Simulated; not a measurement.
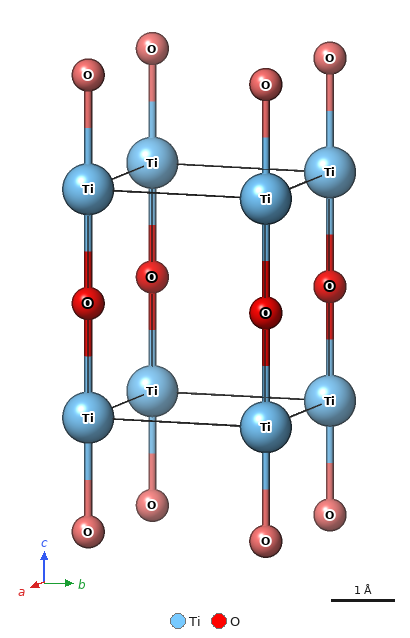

Structure drawing (ball-and-stick), viewed slightly off an axis. The lines enclose the conventional unit cell; boundary atoms appear with their images. Every bond is drawn to its end, so some atoms lie outside the box, in fainter colours. Cell: a = 3.01 Å, b = 3.01 Å, c = 3.68 Å, α = 90.00°, β = 90.00°, γ = 90.00°.

Starting structure: a random cell made by a generator, so it need not be a real form of the compound. Earlier steps of the study may have refined or changed the cell and positions. The program was used for an electronic-structure calculation on it.

### Caption:

The formula is TiO. It is primitive tetragonal, space group P4/mmm (No. 123). One cell contains 1 Ti, 1 O, 2 atoms in all. Ti is linked to two O in a linear arrangement at about 1.8 Å. The neighbours of O are two Ti in a linear arrangement at about 1.8 Å. Some metal-metal contacts may not be counted. The bonds build TiO chains along [001].

Method used: unnamed code, DFT PBE, scalar-relativistic, plane waves, PAW. It ran with plane-wave cutoff 420 eV, k-grid 18×18×16, Gaussian smearing of 0.1 eV, no spin polarisation.

### Is the electronic structure metallic or gapped?

No gap: in this calculation bands cross the Fermi level.

### Predict the Bader charges.

Ti +1.15 e; O -1.15 e.

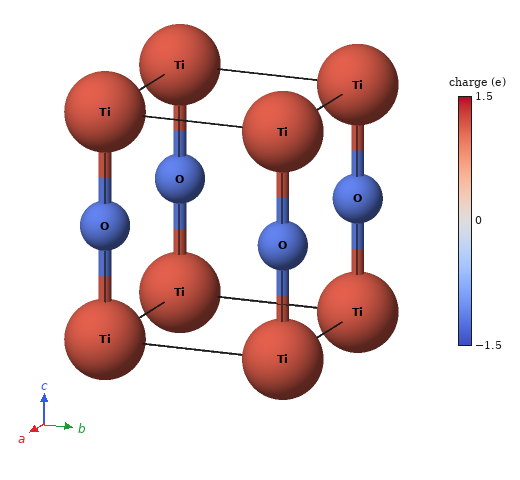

The atoms coloured by those charges. The run's cell of 2 atoms is drawn.

### Is this an equilibrium geometry for the method given?

Yes. All forces vanish to within 0.01 eV/Å. The pressure is 0.0 GPa, close to zero.

Run time: the PBE single point behind this (2 atoms in its input) took 38 s of wall time on one thread of Arm Neoverse V2, with a peak memory of 0.54 GiB. Command: `dft run input.yaml --threads 1 --pin off --max-ram 2048MiB --backend cpu --events-out ev --progress --plain --runs-dir out`. The host was shared with other jobs. The program was a development build.
